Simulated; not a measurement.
## Single-point calculation of SnO2 (part 2 of 2)

Continued. System: SnO2 (P4₂/mnm, 6 atoms in the cell). Method: DFT, r2SCAN, paw_fr, spin-orbit coupling; cutoff 500 eV, 6×6×10 k-mesh, Gaussian smearing of 0.05 eV. The structure was built on a prototype by a generator; it need not be a known phase.

Geometry of the input (Å; fractional positions):
```
4.7602  0.0000  0.0000
0.0000  4.7602  0.0000
0.0000  0.0000  3.2008
Sn 0.0000  0.0000  0.0000
Sn 0.5000  0.5000  0.5000
O  0.3059  0.3059  0.0000
O  0.8059  0.1941  0.5000
O  0.1941  0.8059  0.5000
O  0.6941  0.6941  0.0000
```

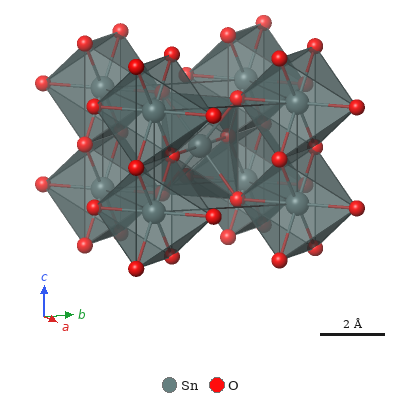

Figure 1. The structure as given in the input (polyhedral view of the cell of the calculation, seen slightly off an axis; polyhedra are completed across the faces of the cell). An atom can appear more than once, as a periodic image.

**What the program printed, continued**
```
--- Forces (eV/Å), atoms counted from 1 ---
  atom   1  Sn     0.00000000    -0.00000000     0.00000000
  atom   2  Sn     0.00000000     0.00000000     0.00000000
  atom   3  O      0.00084655     0.00084655     0.00000000
  atom   4  O      0.00084655    -0.00084655     0.00000000
  atom   5  O     -0.00084655     0.00084655     0.00000000
  atom   6  O     -0.00084655    -0.00084655     0.00000000
  max |Σ_I F_I| component: 0.00e0 eV/Å
--- Stress (GPa, compression-positive) ---
       -0.063379       0.000000       0.000000
        0.000000      -0.063379       0.000000
        0.000000       0.000000      -0.074259
  P = ⅓ Tr σ = -0.0670 GPa (-0.670 kbar)
--- Band table (eV; the first three rows and the last of 60) ---
  k-point 0: bands = ["-13.0021", "-13.0021", "-12.3660", "-12.3660", "-12.2414", "-12.2414", "-12.1848", "-12.1848", "-11.5414", "-11.5414", "-11.4865", "-11.4865", "-11.2761", "-11.2761", "-11.1955", "-11.1955", "-11.0928", "-11.0928", "-11.0852", "-11.0852", "-10.7472", "-10.7472", "-9.1649", "-9.1649", "-9.1325", "-9.1325", "-7.1647", "-7.1647", "0.8346", "0.8346", "4.8070", "4.8070", "4.8955", "4.8955", "4.9816", "4.9816", "5.7562", "5.7562", "6.9184", "6.9184", "7.0024", "7.0024", "7.6673", "7.6673", "7.6836", "7.6836", "8.0971", "8.0971", "8.1220", "8.1220", "8.8764", "8.8764", "10.6491", "10.6491", "15.7012", "15.7012", "15.8046", "15.8046", "16.0024", "16.0024", "20.0147", "20.0147", "20.2255", "20.2255"]
  k-point 1: bands = ["-12.9590", "-12.9590", "-12.3648", "-12.3648", "-12.2788", "-12.2788", "-12.1989", "-12.1989", "-11.5485", "-11.5485", "-11.4959", "-11.4959", "-11.3437", "-11.3437", "-11.2035", "-11.2035", "-11.1260", "-11.1260", "-11.0972", "-11.0972", "-10.7166", "-10.7166", "-8.9767", "-8.9767", "-8.9432", "-8.9432", "-7.2454", "-7.2454", "0.8358", "0.8358", "4.8882", "4.8882", "4.8982", "4.8982", "4.9974", "4.9974", "5.8226", "5.8226", "6.2357", "6.2357", "6.9556", "6.9556", "7.2837", "7.2837", "7.2961", "7.2961", "8.1333", "8.1333", "8.1529", "8.1529", "8.7920", "8.7920", "11.2921", "11.2921", "15.9201", "15.9201", "16.2369", "16.2369", "16.4391", "16.4391", "19.2942", "19.2942", "20.8922", "20.8922"]
  k-point 2: bands = ["-12.8417", "-12.8417", "-12.4301", "-12.4301", "-12.3983", "-12.3983", "-12.2152", "-12.2152", "-11.5639", "-11.5639", "-11.5130", "-11.5130", "-11.4438", "-11.4438", "-11.2302", "-11.2302", "-11.1498", "-11.1498", "-11.0983", "-11.0983", "-10.5849", "-10.5849", "-8.5406", "-8.5406", "-8.5079", "-8.5079", "-7.4923", "-7.4923", "0.8591", "0.8591", "4.7316", "4.7316", "4.9844", "4.9844", "5.1714", "5.1714", "5.2512", "5.2512", "6.0180", "6.0180", "6.4967", "6.4967", "6.5003", "6.5003", "6.6506", "6.6506", "8.0925", "8.0925", "8.1045", "8.1045", "8.5483", "8.5483", "12.5628", "12.5628", "16.3560", "16.3560", "17.2934", "17.2934", "17.5111", "17.5111", "18.6634", "18.6634", "21.3865", "21.3865"]
  k-point 59: bands = ["-12.7748", "-12.7748", "-12.7748", "-12.7748", "-12.3933", "-12.3933", "-12.3933", "-12.3933", "-11.5359", "-11.5359", "-11.5359", "-11.5359", "-11.4106", "-11.4106", "-11.4106", "-11.4106", "-11.0708", "-11.0708", "-11.0708", "-11.0708", "-8.9572", "-8.9572", "-8.9572", "-8.9572", "-7.6171", "-7.6171", "-7.6171", "-7.6171", "1.0319", "1.0319", "1.0319", "1.0319", "3.9112", "3.9112", "3.9112", "3.9112", "6.3611", "6.3611", "6.3611", "6.3611", "6.5453", "6.5453", "6.5453", "6.5453", "7.9273", "7.9273", "7.9273", "7.9273", "8.0281", "8.0281", "8.0281", "8.0281", "14.3862", "14.3862", "14.3862", "14.3862", "18.5100", "18.5100", "18.5100", "18.5100", "20.7028", "20.7028", "20.7028", "20.7028"]
```

**File rho_z.tsv**
```
# z_ang	rho[e/angstrom^3]	m_x[e/angstrom^3]	m_y[e/angstrom^3]	m_z[e/angstrom^3]	m_norm[e/angstrom^3]
# format = dft-planar-average/11
# lattice	4.760240299	0.000000000	0.000000000
# lattice	0.000000000	4.760240299	0.000000000
# lattice	0.000000000	0.000000000	3.200783767
# sites	6
# site	50	0.000000000	0.000000000	0.000000000
# site	50	2.380120149	2.380120149	1.600391883
# site	8	1.456224338	1.456224338	0.000000000
# site	8	3.836344487	0.923895812	1.600391883
# site	8	0.923895812	3.836344487	1.600391883
# site	8	3.304015961	3.304015961	0.000000000
0.000000	1.194199e0	0.000000e0	0.000000e0	0.000000e0	0.000000e0
0.133366	1.116470e0	0.000000e0	0.000000e0	0.000000e0	0.000000e0
0.266732	9.177612e-1	0.000000e0	0.000000e0	0.000000e0	0.000000e0
0.400098	6.784148e-1	0.000000e0	0.000000e0	0.000000e0	0.000000e0
0.533464	4.775108e-1	0.000000e0	0.000000e0	0.000000e0	0.000000e0
0.666830	3.559671e-1	0.000000e0	0.000000e0	0.000000e0	0.000000e0
0.800196	3.169613e-1	0.000000e0	0.000000e0	0.000000e0	0.000000e0
0.933562	3.559671e-1	0.000000e0	0.000000e0	0.000000e0	0.000000e0
1.066928	4.775108e-1	0.000000e0	0.000000e0	0.000000e0	0.000000e0
1.200294	6.784148e-1	0.000000e0	0.000000e0	0.000000e0	0.000000e0
1.333660	9.177612e-1	0.000000e0	0.000000e0	0.000000e0	0.000000e0
1.467026	1.116470e0	0.000000e0	0.000000e0	0.000000e0	0.000000e0
1.600392	1.194199e0	0.000000e0	0.000000e0	0.000000e0	0.000000e0
1.733758	1.116470e0	0.000000e0	0.000000e0	0.000000e0	0.000000e0
1.867124	9.177612e-1	0.000000e0	0.000000e0	0.000000e0	0.000000e0
2.000490	6.784148e-1	0.000000e0	0.000000e0	0.000000e0	0.000000e0
2.133856	4.775108e-1	0.000000e0	0.000000e0	0.000000e0	0.000000e0
2.267222	3.559671e-1	0.000000e0	0.000000e0	0.000000e0	0.000000e0
2.400588	3.169613e-1	0.000000e0	0.000000e0	0.000000e0	0.000000e0
2.533954	3.559671e-1	0.000000e0	0.000000e0	0.000000e0	0.000000e0
2.667320	4.775108e-1	0.000000e0	0.000000e0	0.000000e0	0.000000e0
2.800686	6.784148e-1	0.000000e0	0.000000e0	0.000000e0	0.000000e0
2.934052	9.177612e-1	0.000000e0	0.000000e0	0.000000e0	0.000000e0
3.067418	1.116470e0	0.000000e0	0.000000e0	0.000000e0	0.000000e0
```

**File v_z.tsv**
```
# z_ang	v_es[eV]	v_tot[eV]	b_x[eV]	b_y[eV]	b_z[eV]
# format = dft-planar-average/11
# xc	r2scan
# density_cutoff_ev	2000
# datasets	Sn=:simpson_from_first_knot:soft:shift=0	O=:simpson_from_first_knot:soft:shift=0
# lattice	4.760240299	0.000000000	0.000000000
# lattice	0.000000000	4.760240299	0.000000000
# lattice	0.000000000	0.000000000	3.200783767
# sites	6
# site	50	0.000000000	0.000000000	0.000000000
# site	50	2.380120149	2.380120149	1.600391883
# site	8	1.456224338	1.456224338	0.000000000
# site	8	3.836344487	0.923895812	1.600391883
# site	8	0.923895812	3.836344487	1.600391883
# site	8	3.304015961	3.304015961	0.000000000
0.000000	6.465005e0	-6.990467e0	0.000000e0	0.000000e0	0.000000e0
0.133366	6.564989e0	-6.741145e0	0.000000e0	0.000000e0	0.000000e0
0.266732	6.878333e0	-5.934923e0	0.000000e0	0.000000e0	0.000000e0
0.400098	7.369191e0	-4.586412e0	0.000000e0	0.000000e0	0.000000e0
0.533464	8.062819e0	-3.002917e0	0.000000e0	0.000000e0	0.000000e0
0.666830	8.695670e0	-1.704280e0	0.000000e0	0.000000e0	0.000000e0
0.800196	8.874687e0	-1.235233e0	0.000000e0	0.000000e0	0.000000e0
0.933562	8.695670e0	-1.704280e0	0.000000e0	0.000000e0	0.000000e0
1.066928	8.062819e0	-3.002917e0	0.000000e0	0.000000e0	0.000000e0
1.200294	7.369191e0	-4.586412e0	0.000000e0	0.000000e0	0.000000e0
1.333660	6.878333e0	-5.934923e0	0.000000e0	0.000000e0	0.000000e0
1.467026	6.564989e0	-6.741145e0	0.000000e0	0.000000e0	0.000000e0
1.600392	6.465005e0	-6.990467e0	0.000000e0	0.000000e0	0.000000e0
1.733758	6.564989e0	-6.741145e0	0.000000e0	0.000000e0	0.000000e0
1.867124	6.878333e0	-5.934923e0	0.000000e0	0.000000e0	0.000000e0
2.000490	7.369191e0	-4.586412e0	0.000000e0	0.000000e0	0.000000e0
2.133856	8.062819e0	-3.002917e0	0.000000e0	0.000000e0	0.000000e0
2.267222	8.695670e0	-1.704280e0	0.000000e0	0.000000e0	0.000000e0
2.400588	8.874687e0	-1.235233e0	0.000000e0	0.000000e0	0.000000e0
2.533954	8.695670e0	-1.704280e0	0.000000e0	0.000000e0	0.000000e0
2.667320	8.062819e0	-3.002917e0	0.000000e0	0.000000e0	0.000000e0
2.800686	7.369191e0	-4.586412e0	0.000000e0	0.000000e0	0.000000e0
2.934052	6.878333e0	-5.934923e0	0.000000e0	0.000000e0	0.000000e0
3.067418	6.564989e0	-6.741145e0	0.000000e0	0.000000e0	0.000000e0
```

**Summary**

| quantity | value |
| --- | --- |
| outcome | converged |
| space group (tolerance 0.01 Å) | P4₂/mnm (136) |
| electrons treated | 52 |
| free energy | −14331.8563 eV |
| Fermi energy | 9.763 eV |
| gap on the k-point mesh | 1.77 eV |
| net moment of the cell | 0.00 μB |
| integrated absolute moment | 0.00 μB |
| pressure | −0.07 GPa |
| largest force (length of the vector) | 0.001 eV/Å |
| hardware | 4 threads of Intel Xeon (Sapphire Rapids), 32 GiB of memory available, shared host |
| wall time | 26 s (CPU time 99 s) |
| peak memory | 1.2 GiB |

Settings noted for this run: scf.convergence.dr2_threshold = 1e-08, hamiltonian.pseudopotentials = {"kind": "paw_fr"}, magnetization = {"noncollinear": true, "spin_orbit": true}. Warnings of the run: the SCF threshold is looser than advised for the printed stress.
